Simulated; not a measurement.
This input was run:

```
crystal:
  lattice:
    - [3.6677635013, 0.0, 0.0]
    - [-1.8338817507, 3.1763763672, 0.0]
    - [0.0, 0.0, 7.4082893293]
  atoms:
    - { symbol: Be, position: [0.3333333333, 0.6666666667, 0.25] }
    - { symbol: Be, position: [0.6666666667, 0.3333333333, 0.75] }
    - { symbol: Se, position: [0.6666666667, 0.3333333333, 0.25] }
    - { symbol: Se, position: [0.3333333333, 0.6666666667, 0.75] }
kpoints:
  mp_grid: { grid: [6, 6, 2] }
hamiltonian:
  xc: pbe
scf:
  occupations: { method: fixed }
  n_extra_bands: 5
output:
  forces: true
  stress: true
  eigenvalues: true
```

Command:
```bash
dft run input.yaml --threads 4 --pin off --max-ram 3686MiB --backend cpu --events-out ev --progress --plain --runs-dir out
```

What does the calculation give for the electronic structure?

There is a gap; over the k points computed it is 3.64 eV (indirect; the smallest direct gap is 3.77 eV). The upper group of valence states starts about 4.8 eV under the valence-band top (which lies at −1.8 eV on this axis), with a gap beneath it; it holds about 12 electrons a cell. Within the window shown, the tallest peak of the filled states lies 2.0 eV under the valence-band top, at about 4.5 states per eV and cell.

The k mesh is coarse, so the curve is spiky and fine features aren't converged.

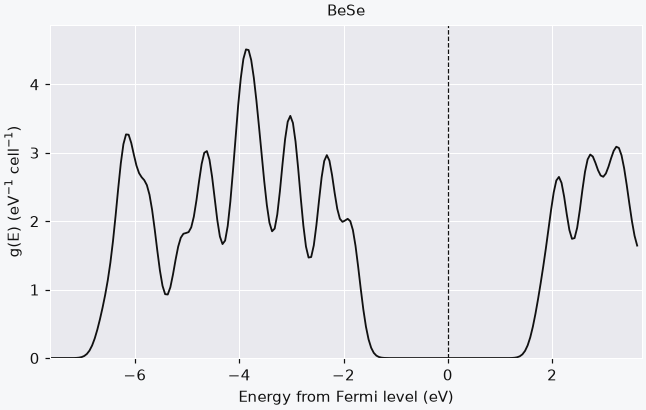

Density of states. Energies are counted from the Fermi level, put mid-gap where there is a gap. The curve is built from the levels of the k mesh with Gaussians 0.4 eV wide, which also blur the band edges.

Cost: the PBE single point behind this (4 atoms in its input) took 1.1 s of wall time on 4 threads of Arm Neoverse N1. The host was shared with other jobs. The program was a development build.
